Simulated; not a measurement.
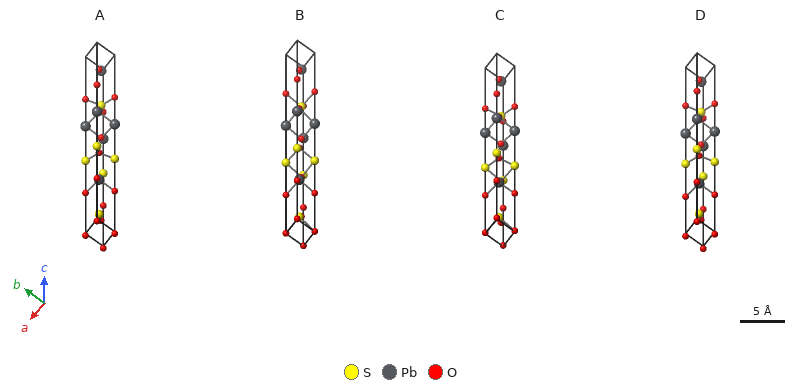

4 geometries from one relaxation of a crystal of PbSO3 (built on the BiSbTe3-160 type type), in shuffled order. The picture is a ball-and-stick view of the conventional cell (3 times the calculation's cell), seen from a free direction. Lengths and directions refer to the drawn axes.

Level of theory: DFT, PBEsol, plane waves, PAW. Set-up: plane-wave cutoff 420 eV; k-point mesh 8 × 8 × 8; occupations fermi dirac; smearing width 0.03 eV; no spin polarisation; cell and atoms relaxed; force threshold 0.01 eV/Å; at most 120 steps.

Question: Put them in the order of the run, from the start to the converged end.

Answer: B, C, A, D. They are steps 0, 4, 8, 25, at +2.195 eV per cell of the calculation, +0.451 eV per cell of the calculation, +33.8 meV per cell of the calculation relative to the last. Over 20 accepted moves (25 points after the start) the energy falls by 2.195 eV per cell of the calculation. Largest force component: 3 eV/Å at the start, 0.005 eV/Å at the end. Pressure: −10.09 GPa at the start and 0.01 GPa at the end. The line search rejected the trial steps at points 11, 17 of the run, counted from 0. The SCF was repeated 3 times at an unchanged geometry on a basis and grid sized afresh for the cell, which shifted the energy by 3.8 meV per cell of the calculation at most. The largest move relative to the cell is that of the S atom, 0.53 Å along +c. Largest moves by element: S 0.53 Å, O 0.39 Å, Pb 0.02 Å. Cell: a = b 3.316 → 3.360 Å (+1.3 %), c 24.263 → 22.532 Å (−7.1 %). Volume −4.6 %. Among the contacts that change: O–S 2.428 → 3.015 Å, O–S 2.292 → 1.973 Å, O–Pb 2.478 → 2.228 Å, O–Pb 2.328 → 2.208 Å. Among the angles between lasting bonds that change: O–Pb–O 84.0° → 97.9°, Pb–O–Pb 84.0° → 97.9°, O–Pb–O 92.5° → 81.5°. The space group stays R3m (No. 160).

Limits of the set-up: layers or molecules are held without a dispersion correction, so any spacing between them is unreliable.

The PBEsol relaxation behind this (5 atoms in its input) took 2.5 min of wall time on 2 threads of Arm Neoverse V1, with a peak memory of 0.45 GiB. The command was `dft run input.yaml --threads 2 --pin off --max-ram 2211MiB --backend cpu --events-out ev --progress --plain --runs-dir out`. The host was shared, and the program was a development build.
